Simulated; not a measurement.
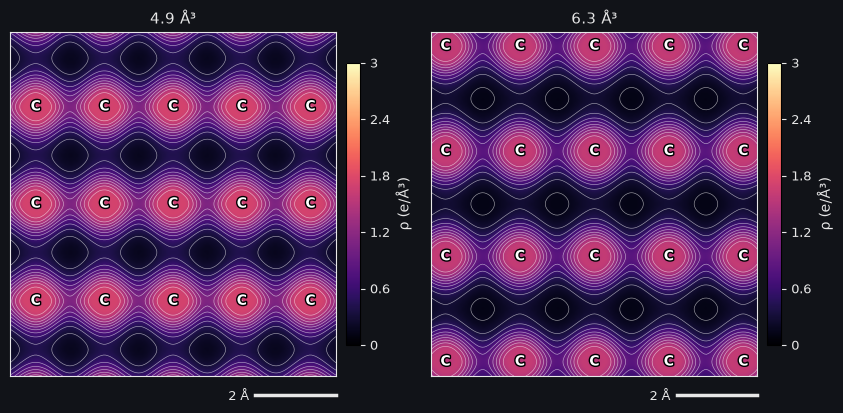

C. The valence electron density of cells scaled evenly to different volumes (given per atom above each panel), on the (011) plane of each (indices in the axes of the cell below), at one length scale and on one colour scale.

A generated structure, not necessarily the stable one.

These are results of DFT, revPBE, plane waves (420 eV) with PAW, scalar-relativistic, not measurements.

The largest cell:

```
CELL_PARAMETERS angstrom
1.84385 0.00000 0.00000
0.00000 1.84385 0.00000
0.00000 0.00000 1.84385
ATOMIC_POSITIONS crystal
C 0.00000 0.00000 0.00000
```

| volume (Å³/atom) | C–C contact in the plane (Å) | ρ at its midpoint (e/Å³) | pressure (GPa) | 
| --- | --- | --- | --- |
| 4.93 | 1.701 | 1.095 | 56.0 | 
| 5.15 | 1.727 | ? | ? | 
| 6.27 | 1.844 | 0.819 | −25.9 | 

**What values belong in the row with question marks?**

Over the known rows ln ρ falls by 2.03 per Å of C–C distance (the line through the two), which gives 1.039 e/Å³ at 1.727 Å; the calculation gives 1.040 e/Å³. For the pressure, a straight line in volume between the neighbouring rows gives 42.6 GPa; the calculation gives 35.5, lower because pressure rises ever faster on compression.

Run times: 3 timed runs behind this (revPBE equation of state) needed 0.58 to 0.6 s of wall time each, on 2 threads of AMD EPYC 9R45 (Zen 5). Launch command: `dft run input.yaml --threads 2 --pin off --max-ram 5120MiB --backend cpu --events-out ev --progress --plain --runs-dir out`. The hosts were shared, and the program was a development build.
